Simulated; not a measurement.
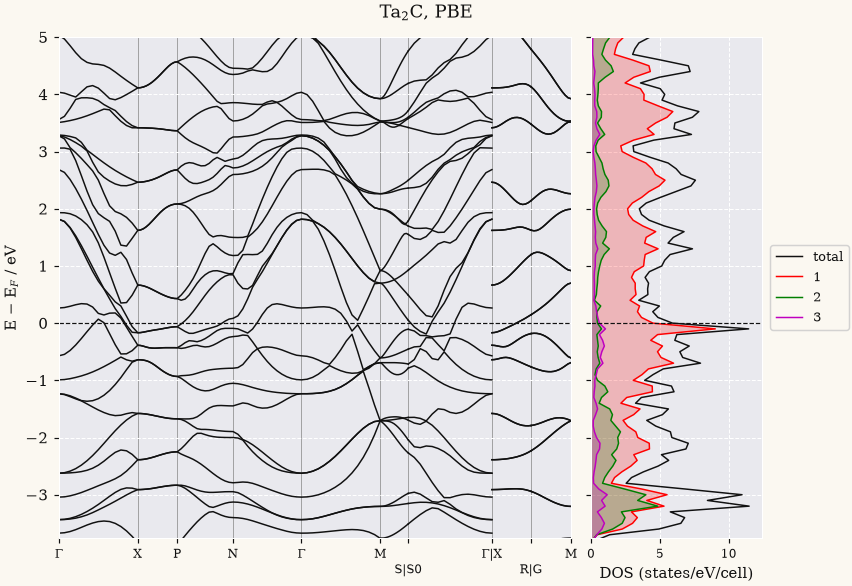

Band structure and density of states. Energies are counted from the Fermi level. The partial curves are projected on Löwdin-orthogonalised atomic shells.

The material is Ta2C, space group I4_1md (No. 109), 6 atoms in the cell; a = 5.75 Å, b = 5.75 Å, c = 5.75 Å, α = 120.12°, β = 120.12°, γ = 89.79°.

Computed with an electronic-structure code: DFT PBE, scalar-relativistic, plane waves, PAW, no spin polarisation, 10×10×10 k mesh, 420 eV cutoff, Gaussian smearing of 0.1 eV.

Q: The numbered curves are projections. Which is which? The candidates: C 2p, Ta 5d, Ta 6s.

A: 1 is Ta 5d; 2 is C 2p; 3 is Ta 6s.

Q: Does this material conduct, going by its bands?

A: A metal: bands cross the Fermi level along this path.

The structure is an invented one, so it need not be a known or stable phase. Spin-orbit coupling is left out, which matters for Ta.

The PBE single point behind this (6 atoms in its input) took 3.3 min on one thread of Intel Xeon Platinum 8488C (Sapphire Rapids), with a peak memory of 0.93 GiB. The host was shared, so the time is rough. The program was a development build.
